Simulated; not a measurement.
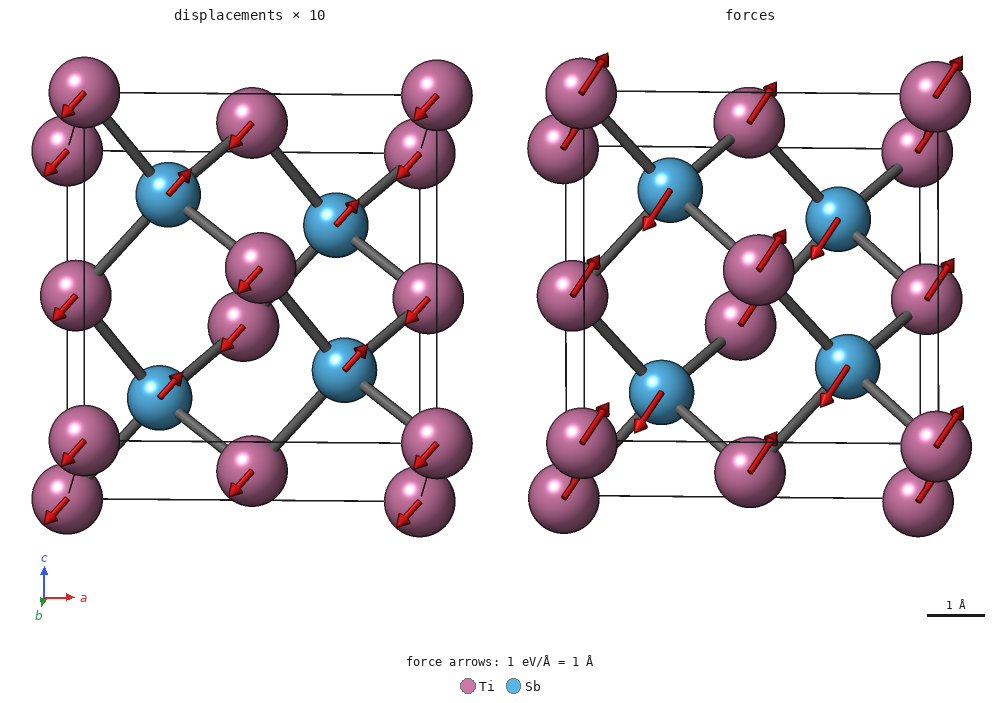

Left: crystalline TiSb (built on the zincblende type), with red arrows for the displacements applied to it (without the part that the change of the cell carries along). Right: the displaced structure with the computed forces. Besides, the cell is strained by +1.0 % along [2 −1 −3], +0.3 % along [2 0 1], −1.6 % roughly along [0 3 −1] (volume −0.3 %). The picture is a ball-and-stick view of the conventional cell (4 times the calculation's cell), seen from a free direction. Lengths and directions refer to the drawn axes.

The calculation used DFT PBE, scalar-relativistic, plane waves, PAW. Set-up: plane-wave cutoff 420 eV; k-point mesh 10 × 10 × 10; occupations gaussian; smearing width 0.05 eV; no spin polarisation.

Q: How do the forces relate to the distortion?

A: Atoms are displaced by 0.07 Å relative to the cell: Sb 0.07 Å roughly along [1 0 1], Ti 0.07 Å roughly along [−1 0 −1]. No relaxation follows. Near-neighbour distances before and after: Sb–Ti 2.711 → 2.593 to 2.796 Å. The space group (tolerance 0.01 Å) goes from F-43m (No. 216) to P1 (No. 1). The energy rises by 31.4 meV per atom. Pressure: 0.0 GPa before, 0.5 GPa after. The principal stresses (compression positive) are 4.8 GPa along [3 3 2], −0.5 GPa roughly along [1 0 −2], −2.7 GPa along [2 −2 1]. The largest forces, 1 eV/Å, act on Ti and Sb; on the Sb atom it points along [−2 −1 −3]. The forces point straight back along the displacements (cosine −0.97).

Cost: of two timed runs behind this (PBE single point; inputs of 2 atoms), the shorter needed 2.3 s of wall time and the longer 21 s, on 2 threads of Arm Neoverse V2. Launch command: `dft run input.yaml --threads 2 --pin off --max-ram 2662MiB --backend cpu --events-out ev --progress --plain --runs-dir out`. The hosts were shared with other jobs. The program was a development build.
